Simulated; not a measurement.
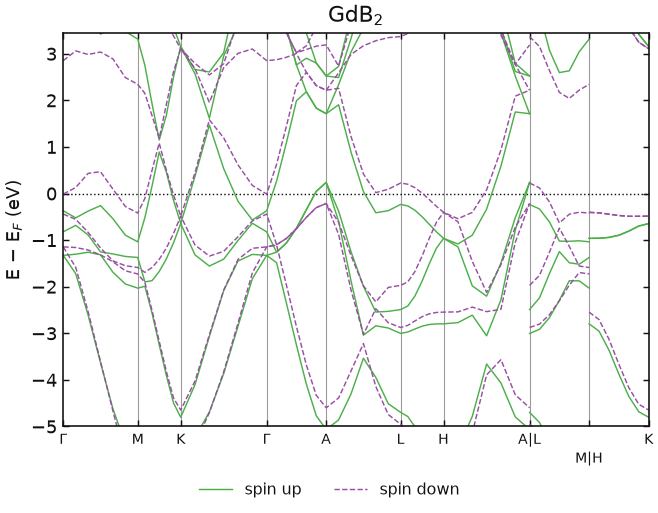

Band structure. Energies are counted from the Fermi level. The path has few k points, so lines between them are rough.

**Which Bravais lattice do the labels of the path belong to?**

A hexagonal (primitive) lattice: the path Γ–M–K–Γ–A–L–H–A|L–M|H–K runs through the special points of its Brillouin zone.

This input was run:

```
crystal:
  lattice:
    - [3.4184504799, 0.0, 0.0]
    - [-1.7092252399, 2.9604649572, 0.0]
    - [0.0, 0.0, 3.7013684946]
  atoms:
    - { symbol: Gd, position: [0.0, 0.0, 0.0], spin: 7.71 }
    - { symbol: B, position: [0.3333333333, 0.6666666667, 0.5] }
    - { symbol: B, position: [0.6666666667, 0.3333333333, 0.5] }
basis:
  ecutwfc: 420
  ecutrho_ratio: 4
kpoints:
  mp_grid: { grid: [10, 10, 8] }
  band_path:
    path:
      - [[0.0, 0.0, 0.0], [0.5, 0.0, 0.0], [0.33333333, 0.33333333, 0.0], [0.0, 0.0, 0.0], [0.0, 0.0, 0.5], [0.5, 0.0, 0.5], [0.33333333, 0.33333333, 0.5], [0.0, 0.0, 0.5]]
      - [[0.5, 0.0, 0.5], [0.5, 0.0, 0.0]]
      - [[0.33333333, 0.33333333, 0.5], [0.33333333, 0.33333333, 0.0]]
    npoints: 6
hamiltonian:
  xc: pbe
  hubbard: { sites: [{ species: Gd, l: f, u_eff: 5.0 }] }
scf:
  occupations: { method: gaussian, width: 0.05 }
  lower_state_search: "off"
output:
  forces: true
  stress: true
  eigenvalues: true
  populations: true
  hubbard: { sites: [{ species: Gd, l: f }] }
  eigenstates:
    nscf_kmesh: { grid: [10, 10, 8] }
    top_band: c28
    exchange_couplings: { magnetic: [{ site: 0 }] }
    magnetocrystalline_anisotropy: {}
magnetization:
  spin_polarized: true
checkpoint:
  read: start.run
  write: ck
  compress: false
  write_wavefunctions: false
  write_every: 100000
```

Launched with:
```bash
dft run input.yaml --threads 4 --pin off --max-ram 9216MiB --backend cpu --events-out ev --progress --plain --runs-dir out
```

**Metal, semiconductor or insulator?**

A metal: bands cross the Fermi level along this path.

**Which levels at K lie nearest to the Fermi level?**

At K the nearest levels lie 0.48 eV below and 3.11 eV above the Fermi level.

Spin-orbit coupling is left out, which matters for Gd.

Timing: the calculation behind this (3 atoms in its input, 2 SCF iterations) needed 78 s of wall time on 4 threads of Arm Neoverse V1, with a peak memory of 1.4 GiB. The host was shared, so the time is rough. The program was a development build.
